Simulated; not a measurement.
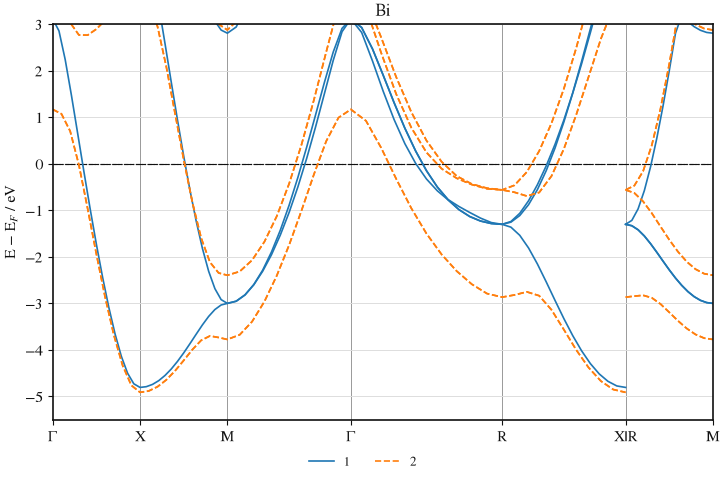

Band structures of Bi, space group Pm-3m, 1 atom in the cell, by two methods on the same cell. Each is counted from its own Fermi level.

Question: Which curve is which? The methods: PBE+SOC, PBE.

Answer: 1 is PBE; 2 is PBE+SOC. PBE gives a metal and PBE+SOC gives a metal. Spin-orbit coupling splits levels that are degenerate without it.

Settings. PBE: DFT PBE, scalar-relativistic, plane waves, PAW, no spin polarisation, 16×16×16 k mesh, 420 eV cutoff. PBE+SOC: DFT PBE, spin-orbit coupling, plane waves, PAW, 16×16×16 k mesh, 420 eV cutoff.

The structure is an invented one, so it need not be a known or stable phase.

Of two timed runs behind this, the shorter took 12 s of wall time and the longer 49 s, on one thread of Intel Xeon at 2.7 GHz. The hosts were shared, so the times are rough. The program was a development build.
